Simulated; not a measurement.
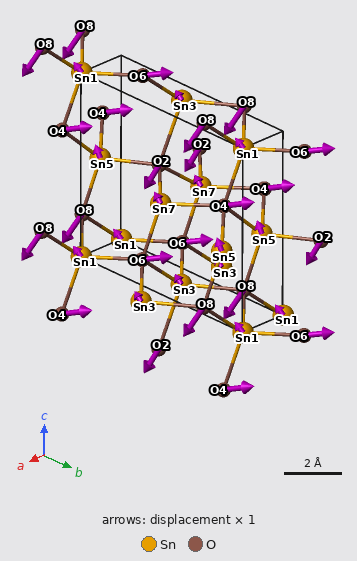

This is a relaxation of crystalline SnO (built on the BeS-216 type type). The starting structure is drawn; purple arrows show the displacements (the part carried along by the change of the cell is left out), at their true length.

Style: ball-and-stick. Shown: the cell of the calculation, reduced to other axes, slightly off an axis. Lengths and directions refer to the drawn axes.

Case: shaken.

These are results of an electronic-structure code, DFT, PBEsol, plane waves, PAW, not measurements.

The input:
```yaml
crystal:
  lattice:
    - [-0.0155802164, 2.6481149024, 2.7131186729]
    - [5.4444330949, -0.0010484371, 5.3961253501]
    - [5.4152526001, 5.2369373144, 0.0281320577]
  atoms:
    - { symbol: Sn, position: [-0.0140529442, 0.0007878093, 0.0027089196] }
    - { symbol: O, position: [0.7336417994, 0.400910138, 0.3597168894] }
    - { symbol: Sn, position: [0.0204442952, -0.009967033, 0.5021549812] }
    - { symbol: O, position: [0.716663402, 0.3679636406, 0.8752232547] }
    - { symbol: Sn, position: [-0.0082440686, 0.5133201439, -0.0032802396] }
    - { symbol: O, position: [0.7644113581, 0.8582188918, 0.3831706203] }
    - { symbol: Sn, position: [0.0116264276, 0.5059443373, 0.4986284732] }
    - { symbol: O, position: [0.740974301, 0.8661232306, 0.8824757959] }
kpoints:
  mp_grid: { grid: [6, 6, 6] }
hamiltonian:
  xc: pbesol
scf:
  occupations: { method: fermi_dirac, width: 0.05 }
relax:
  f_tol: 0.01
  cell: {}
  max_steps: 120
output:
  write_density: true
  write_potential: true
  elf: true
  volumetric_format: npy
```

Run as
```bash
dft run input.yaml --threads 2 --pin off --max-ram 2211MiB --backend cpu --events-out ev --progress --plain --runs-dir out
```

Question: Which element moves most?

Answer: Oxygen: up to 1.36 Å, against 0.53 Å for tin.

Question: What did the optimiser do to the structure, and how much energy did it gain?

Answer: Over 27 accepted moves (31 points after the start) the energy falls by 511 meV per atom. The largest force component goes from 0.54 to 0.0002 eV/Å. Pressure: 0.61 GPa at the start and 0.00 GPa at the end. At 4 points the geometry stayed and the basis and grid were re-selected for the new cell (energy shift of 20.8 meV per atom at most each time). O8 moves most relative to the cell: 1.36 Å along [0 −1 −3]. Largest moves by element: O 1.36 Å, Sn 0.53 Å. The volume changes by −11.3 %, with a 3.791 → 3.797 Å (+0.1 %), b 6.588 → 6.087 Å (−7.6 %), c 6.635 → 6.087 Å (−8.3 %), α 110.9° → 77.6°, β 90.4° → 90.0°, γ 91.2° → 90.0°. Near-neighbour distances that change, for instance: Sn5–O8 4.617 → 2.226 Å, O4–Sn7 4.517 → 2.226 Å, Sn1–O6 4.508 → 2.226 Å, O2–Sn3 4.334 → 2.226 Å. New near contacts form, among them: O2–Sn3 (4.33 → 2.23 Å), O4–Sn7 (another periodic image) (4.52 → 2.23 Å), Sn1–O6 (another periodic image) (4.51 → 2.23 Å), Sn5–O8 (another periodic image) (4.62 → 2.23 Å). Near contacts open, among them: O4–Sn7 (2.33 → 4.07 Å), Sn1–O6 (2.34 → 4.07 Å), Sn5–O8 (2.19 → 4.07 Å). Bond angles that change, for instance: O2–Sn5–O4 112.5° → 74.4°, O6–Sn3–O8 112.3° → 74.4°, O4–Sn1–O8 109.6° → 74.4°. Within 0.06 Å the space group is P1 at the start and P4/nmm at the end; at a tighter tolerance it can be lower. Cost: 12 min on 2 threads of Intel(R) Xeon(R) Platinum 8488C (Sapphire Rapids) (shared host), peak memory 0.9 GiB.
